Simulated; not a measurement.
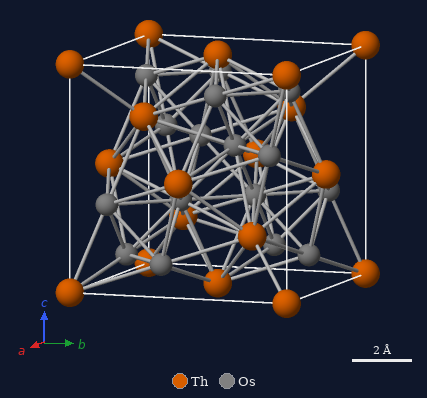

Shown here is a ball-and-stick view of the crystal, taken slightly off an axis. One conventional unit cell is framed, with atoms on its boundary repeated.

Cell parameters: a = 7.899 Å, b = 7.899 Å, c = 7.899 Å, α = 90.00°, β = 90.00°, γ = 90.00°.

Sticks mark Os–Os up to 3.13 Å, Os–Th up to 3.67 Å, Th–Th up to 3.75 Å (cut-off distances).

The composition is ThOs$_{2}$.

To which lattice type does it belong?

Answer. Face-centred cubic.

Which known structure type is this?

Answer. Cubic Laves phase (C15, MgCu₂ type).

Describe the connectivity.

Answer. The bonds build a three-dimensional framework.

The initial geometry was a structure type known for this compound. The cell was then strained or its atoms displaced on purpose. A calculation with the program used it as input.

At this level of theory the cell isn't at rest (stretched, at -12 GPa), so its distances can differ from those at equilibrium, the more so the softer the solid.

Run time: the PBE single point behind this (6 atoms in its input) took 3.5 s of wall time on 4 threads of Arm Neoverse V1, with a peak memory of 0.56 GiB. The host was shared, so the time is rough. The program was a development build.
